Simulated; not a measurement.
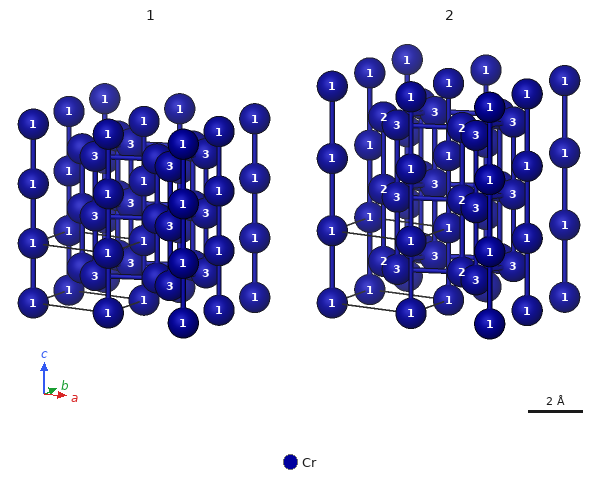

Two geometries of crystalline Cr (built on the omega_191 type) (coarse preliminary run), drawn at one scale. One is the start of a relaxation, the other its converged end. Style: ball-and-stick. Shown: the cell of the calculation, repeated 2 × 2 × 3 with one cell outlined, slightly off an axis.

Method: DFT PBEsol, scalar-relativistic, plane waves, PAW. Set-up: plane-wave cutoff 420 eV; k-point mesh 6 × 6 × 6; occupations gaussian; smearing width 0.1 eV; collinear spin; cell and atoms relaxed; force threshold 0.04 eV/Å; at most 70 steps.

### Which one is relaxed?

Structure 1 is the relaxed one. Case: omega type (P6/mmm, No. 191). The atoms keep their places relative to the cell (all moves are under 0.005 Å). Cell: a = b 4.412 → 4.205 Å (−4.7 %), c 2.705 → 2.232 Å (−17.5 %). Volume −25.1 %. Some distances before and after: Cr1–Cr1 2.705 → 2.232 Å, Cr1–Cr2 2.884 → 2.672 Å, Cr2–Cr3 2.547 → 2.428 Å. The space group stays P6/mmm (No. 191). Over 6 accepted moves (7 points after the start) the energy falls by 2.034 eV per cell of the calculation. All forces vanish by symmetry, so only the cell relaxes. The pressure goes from −32.59 to 0.03 GPa. The SCF was repeated once at an unchanged geometry on a basis and grid sized afresh for the cell, which shifted the energy by 4.0 meV per cell of the calculation at most. The program noted that the starting moments weren't kept.

Limits of the set-up: the k-point mesh may be coarse for a cell with partly filled bands.

Timing: the PBEsol cell relaxation behind this (3 atoms in its input) needed 30 s of wall time on one thread (processor not recorded). The program was a development build.
